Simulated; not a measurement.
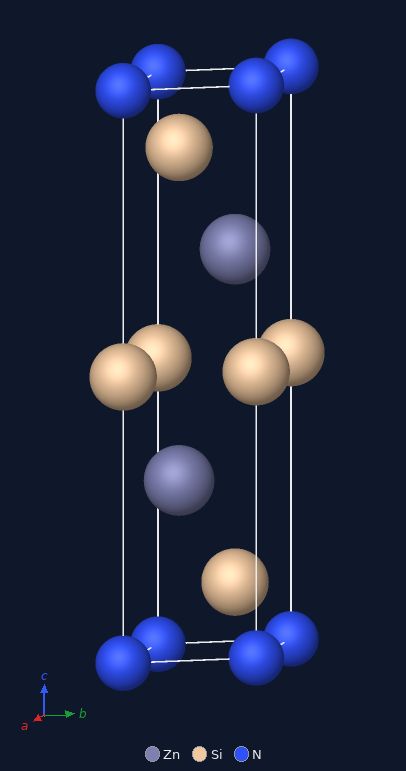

Drawn in the spheres-only manner and seen slightly off an axis. One conventional unit cell is framed, with atoms on its boundary repeated. Cell: a = 2.79 Å, b = 2.79 Å, c = 11.71 Å, α = 90.00°, β = 90.00°, γ = 120.00°.

The cell started as a structure type filled with these elements by a generator (whether the compound takes this form wasn't checked). Earlier steps of the study, as a rule a relaxation of our own, may have changed the cell and positions, so they can lie some per cent off the listed ones. It was run through an electronic-structure code as a DFT input.

**Characterise what is shown.**

It has the composition Zn₂Si₃N. The symmetry is that of P-3m1 (No. 164), on a primitive hexagonal lattice. In the cell are 2 Zn, 3 Si, 1 N, which makes 1 formula unit.

Run with DFT PBE, scalar-relativistic, plane waves, PAW and these settings: plane-wave cutoff 420 eV, the zone sampled with 18×18×4 points, Gaussian smearing of 0.1 eV, no spin polarisation.

**Metal or not?**

No gap: in this calculation bands cross the Fermi level.

**How are the electrons shared out in a Bader analysis?**

Zn +0.16 e; Si -0.12 to +0.96 e; N -2.11 e.

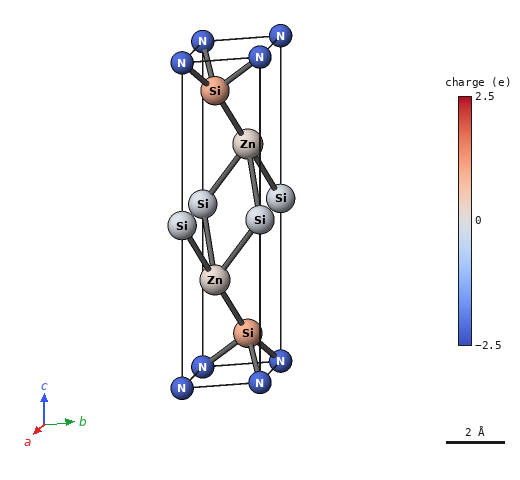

The atoms coloured by those charges. The run's cell of 6 atoms is drawn.

**Is the structure in equilibrium?**

Yes. All forces vanish to within 0.01 eV/Å. The pressure is 0.0 GPa, close to zero.

The PBE single point behind this (6 atoms in its input) took 2.1 min on one thread of AMD EPYC 7R43 (Zen 3), with a peak memory of 0.7 GiB. The command was `dft run input.yaml --threads 1 --pin off --max-ram 2560MiB --backend cpu --events-out ev --progress --plain --runs-dir out`. The host was shared with other jobs. The program was a development build.
